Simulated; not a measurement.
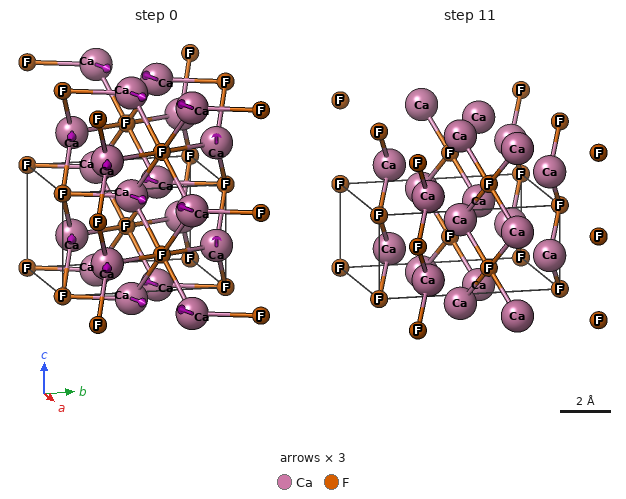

The structure of crystalline Ca₂F (built on the marcasite type) (coarse preliminary run) before (left) and after (right) a relaxation, at one scale. The purple arrows give the displacements (the part carried along by the change of the cell is left out), 3 times their true length.

The picture is a ball-and-stick view of the cell of the calculation, repeated 2 × 1 × 2 with one cell outlined, seen slightly off an axis.

Case: marcasite type (Pnnm, No. 58).

Method: DFT r2SCAN, scalar-relativistic, plane waves, PAW. Settings: plane-wave cutoff 500 eV; k-point mesh 4 × 4 × 4; occupations gaussian; smearing width 0.1 eV; no spin polarisation; cell and atoms relaxed; force threshold 0.04 eV/Å; at most 70 steps.

> Summarise the run.

The largest moves relative to the cell, 0.41 Å, are those of Ca atoms. F stays in place. The volume changes by −0.8 %, with a 5.619 → 6.162 Å (+9.7 %), b 6.858 → 7.609 Å (+11.0 %), c 4.281 → 3.489 Å (−18.5 %). Some distances before and after: Ca–Ca 2.800 → 3.639 Å, Ca–Ca 4.281 → 3.489 Å, Ca–F 2.831 → 3.403 Å, Ca–F 2.847 → 2.413 Å. Among the angles between lasting bonds that change: Ca–F–Ca 82.5° → 87.4°, Ca–F–Ca 97.5° → 92.6°, F–Ca–F 97.5° → 92.6°. The space group stays Pnnm (No. 58). Over 10 accepted moves (11 points after the start) the energy falls by 508 meV per atom. Largest force component: 2 eV/Å at the start, 0.027 eV/Å at the end. Pressure: −1.15 GPa at the start and 0.12 GPa at the end. At 1 point the geometry stayed and the basis and grid were re-selected for the new cell (energy shift of 0.2 meV per atom at most each time). The run took 5 min on 1 thread of Arm Neoverse V1, with other jobs on the host, peak memory 0.79 GiB.

Limits of the set-up: without a dispersion correction the spacing of layers or molecules that only dispersion holds together is unreliable.
